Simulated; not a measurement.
System: Al₂O₅, space group C2/m (No. 12) (cell built by us, not taken from a database).

Structure:
```
Al O
1.0
     4.87576   -1.49258   -0.88429
     4.87576    1.49258   -0.88429
    -5.24900    0.00000    6.41616
Al O
2 5
Cartesian
  0.4248 0.0000 3.6711
  4.0778 0.0000 0.9765
  0.8549 0.0000 5.3999
  3.6477 0.0000 -0.7523
  0.0000 0.0000 0.0000
  -1.1942 0.0000 2.7078
  5.6967 0.0000 1.9398
```

Method: harmonic phonon frequencies at the zone centre with atoms at rest in the given cell, without the long-range term of polar modes, the three translations left out, imaginary frequencies are negative; plane waves with PAW datasets, Γ-centred k mesh. Level: PBEsol, no spin polarisation.

| setting | value |
| --- | --- |
| wave cutoff | 420 eV |
| k mesh | 12×12×8 |
| occupations | fixed |
| pressure | 0 GPa |
| phonon method | linear response |

Predict the zone-centre optical phonon frequencies (the three acoustic modes are left out).

Two modes are imaginary, the softest at 594.5i cm⁻¹, so the structure is dynamically unstable. The highest mode lies at 826.3 cm⁻¹ (without the field of polar modes).

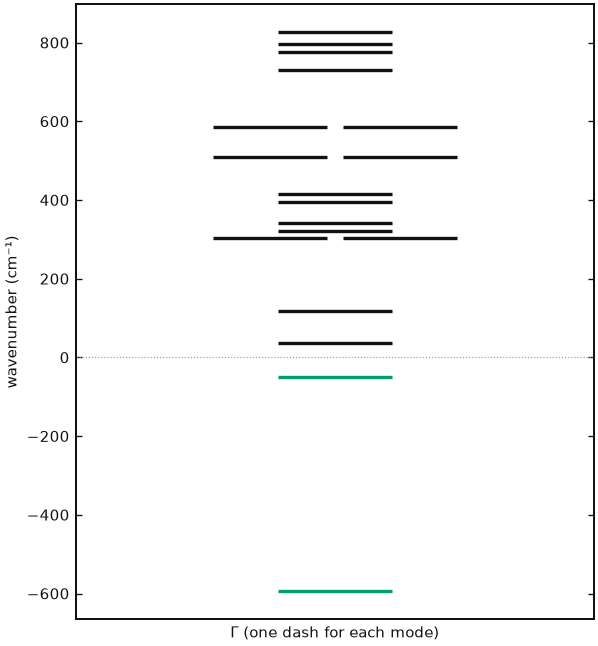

Imaginary frequencies are drawn as negative.

Caveats: a crossing between the sampled k points may be missed; response not fully shown to be converged on the k mesh.

Cost: the PBEsol phonon run behind this took 13 min (wall time) on 4 threads of Intel Xeon Platinum 8259CL (Skylake/Cascade Lake), with a peak memory of 4.7 GiB. Launch command: `dft run input.yaml --threads 4 --pin off --max-ram 12288MiB --backend cpu --events-out ev --progress --plain --runs-dir out`. The host was shared, and the program was a development build.
